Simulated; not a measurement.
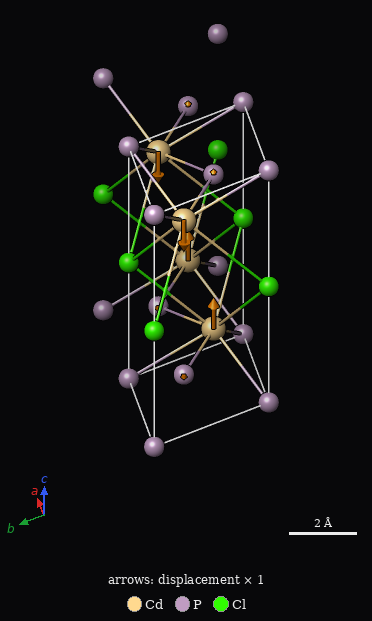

A relaxation of solid Cd2P3Cl (built on the Ca2H3Br-164 type type). The starting structure is drawn; orange arrows show the displacements (the part carried along by the change of the cell is left out), at their true length.

A ball-and-stick model of the cell of the calculation, repeated 2 × 1 × 1 with one cell outlined, seen from a free direction.

Method: DFT, PBEsol, plane waves, PAW.

The input:
```yaml
crystal:
  lattice:
    - [4.47079111, 0.0, 0.0]
    - [-2.23539556, 3.87181868, 0.0]
    - [0.0, 0.0, 7.85067595]
  atoms:
    - { symbol: Cd, position: [0.66666667, 0.33333333, 0.18575608] }
    - { symbol: Cd, position: [0.33333333, 0.66666667, 0.81424392] }
    - { symbol: P, position: [0.66666667, 0.33333333, 0.85047583] }
    - { symbol: P, position: [0.33333333, 0.66666667, 0.14952417] }
    - { symbol: P, position: [0.0, 0.0, 0.0] }
    - { symbol: Cl, position: [0.0, 0.0, 0.5] }
kpoints:
  mp_grid: { grid: [6, 6, 4] }
hamiltonian:
  xc: pbesol
scf:
  occupations: { method: fermi_dirac, width: 0.03 }
relax:
  f_tol: 0.01
  cell: {}
  max_steps: 120
```

Run as
```bash
dft run input.yaml --threads 2 --pin off --max-ram 2211MiB --backend cpu --events-out ev --progress --plain --runs-dir out
```

**What happened in the run?**

After 14 accepted moves (17 points after the start) the energy has fallen by 515 meV per atom. Largest force component: 1.4 eV/Å at the start, 0.00071 eV/Å at the end. The pressure goes from −1.17 to 0.01 GPa. The line search rejected the trial step at point 9 of the run, counted from 0. At 2 points the geometry stayed and the basis and grid were re-selected for the new cell (energy shift of 5.1 meV per atom at most each time). The largest moves relative to the cell, 1.09 Å, are those of Cd1 and Cd2. Cd1 goes along +c. Largest moves by element: Cd 1.09 Å, P 0.20 Å. Cl stays in place. The volume changes by −17.2 %, with a = b 4.471 → 3.644 Å (−18.5 %), c 7.851 → 9.790 Å (+24.7 %). Among the contacts that change: Cd1–P3 2.632 → 4.167 Å, Cd1–Cl6 3.571 → 2.896 Å, Cd1–P5 2.965 → 3.587 Å, P3–P5 2.836 → 2.453 Å. Near contacts open: Cd1–P3 (2.63 → 4.17 Å), Cd2–P4 (2.63 → 4.17 Å). Among the angles between lasting bonds that change: Cd1–P4–Cd1 118.8° → 86.1°, P4–Cd1–P4 118.8° → 86.1°. The space group stays P-3m1 (No. 164). The run took 54 s on 2 threads of Arm Neoverse V2 (shared host), peak memory 0.43 GiB.
